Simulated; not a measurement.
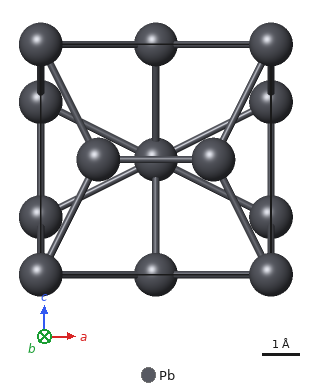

Starting structure of crystalline Pb (built on the beta-tungsten (A15)_223 type). Style: ball-and-stick. Shown: the cell of the calculation, along the b axis.

Case: beta-tungsten (A15) type (Pm-3n, No. 223).

The calculation used DFT PBE, scalar-relativistic, plane waves, PAW.

Input
```yaml
crystal:
  lattice:
    - [6.3145455411, 0.0, 0.0]
    - [0.0, 6.3145455411, 0.0]
    - [0.0, 0.0, 6.3145455411]
  atoms:
    - { symbol: Pb, position: [0.5, 0.5, 0.5] }
    - { symbol: Pb, position: [0.0, 0.0, 0.0] }
    - { symbol: Pb, position: [0.25, 0.0, 0.5] }
    - { symbol: Pb, position: [0.5, 0.25, 0.0] }
    - { symbol: Pb, position: [0.5, 0.75, 0.0] }
    - { symbol: Pb, position: [0.75, 0.0, 0.5] }
    - { symbol: Pb, position: [0.0, 0.5, 0.75] }
    - { symbol: Pb, position: [0.0, 0.5, 0.25] }
basis:
  ecutwfc: 420
kpoints:
  mp_grid: { grid: [6, 6, 6] }
hamiltonian:
  xc: pbe
scf:
  occupations: { method: gaussian, width: 0.1 }
output:
  forces: true
  stress: true
  eigenvalues: true
relax:
  adjacent_minimum: "off"
  f_tol: 0.01
  max_steps: 80
  cell: { stress_tol: 0.05 }
```

What does the optimiser find from here?

After 2 accepted moves (3 points after the start) the energy has fallen by 53.5 meV per cell of the calculation. All forces vanish by symmetry, so only the cell relaxes. The pressure goes from 1.69 to −0.02 GPa. At 1 point the geometry stayed and the basis and grid were re-selected for the new cell (energy shift of 1.5 meV per cell of the calculation at most each time). No atom moves by more than 0.005 Å relative to the cell. The drawn cell changes as follows: a = b = c 6.315 → 6.403 Å (+1.4 %); the volume changes by +4.2 %. Some distances before and after: Pb1–Pb3 3.530 → 3.579 Å, Pb3–Pb6 3.157 → 3.201 Å. The space group stays Pm-3n (No. 223). The run took about 70 core-seconds on a shared host.

Step by step:

```csv
step,"E − E(0), meV/atom","pressure, GPa","volume, Å³/atom",note
0,0.00,1.69,31.473,
1,-6.31,-0.24,33.010,
2,-6.50,-0.02,32.809,
3,-6.69,-0.02,32.809,"same geometry, new basis"
```

Final geometry:

```xyz
8
Lattice="6.4026 0.0000 0.0000 0.0000 6.4026 0.0000 0.0000 0.0000 6.4026" Properties=species:S:1:pos:R:3 pbc="T T T"
Pb    3.2013    3.2013    3.2013
Pb    0.0000    0.0000    0.0000
Pb    1.6007    0.0000    3.2013
Pb    3.2013    1.6007    0.0000
Pb    3.2013    4.8020    0.0000
Pb    4.8020    0.0000    3.2013
Pb    0.0000    3.2013    4.8020
Pb    0.0000    3.2013    1.6007
```

The end point in the same view:

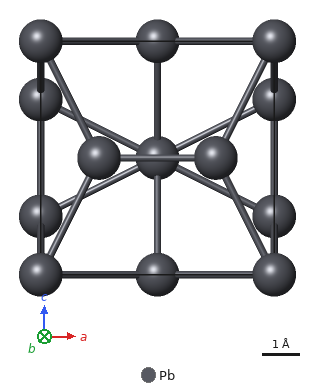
